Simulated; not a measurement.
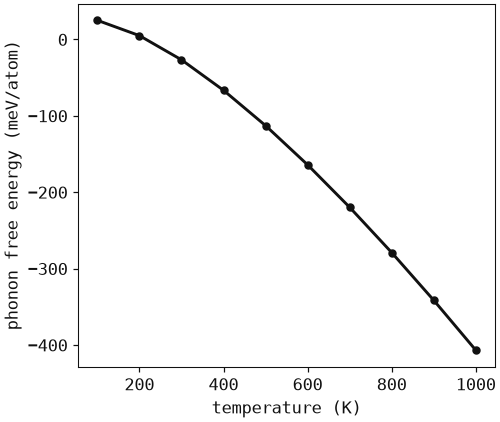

The plot gives the computed phonon free energy against temperature for ThGe₂Rh₂, space group I4/mmm (No. 139) (cell built by us, not taken from a database).

Structure:
```
CELL_PARAMETERS angstrom
-2.06833 2.06833 5.17578
2.06833 -2.06833 5.17578
2.06833 2.06833 -5.17578
ATOMIC_POSITIONS crystal
Th 0.00000 0.00000 0.00000
Rh 0.75000 0.25000 0.50000
Rh 0.25000 0.75000 0.50000
Ge 0.37865 0.37865 0.00000
Ge 0.62135 0.62135 0.00000
```

Calculation: plane-wave density functional theory, PAW datasets, Gaussian smearing 0.15 eV: harmonic lattice thermodynamics at fixed volume from displacements in the supercell given; kB is Boltzmann's constant. Level: PBEsol, no spin polarisation.

- PAW set: soft_2
- wave cutoff: 420 eV
- symmetry use: detected
- k mesh of unit cell: 12×12×12
- supercell: (2, 2, 2)

From this curve and the settings, what does the calculation give for the phonon entropy and phonon heat capacity at the same points?

The phonon entropy rises from 1.450 kB/atom at temperature 100 K to 7.738 kB/atom at 1000 K. The phonon heat capacity rises from 1.965 kB/atom at temperature 100 K to 2.985 kB/atom at 1000 K.

| temperature (K) | phonon entropy (kB/atom) | phonon heat capacity (kB/atom) |
| --- | --- | --- |
| 100 | 1.450 | 1.965 |
| 200 | 3.083 | 2.657 |
| 300 | 4.202 | 2.838 |
| 400 | 5.029 | 2.907 |
| 500 | 5.681 | 2.940 |
| 600 | 6.219 | 2.958 |
| 700 | 6.676 | 2.969 |
| 800 | 7.073 | 2.976 |
| 900 | 7.424 | 2.981 |
| 1000 | 7.738 | 2.985 |

Limits of the calculation: a metal or a gap under 0.1 eV, low and unstable modes depend on mesh and smearing.
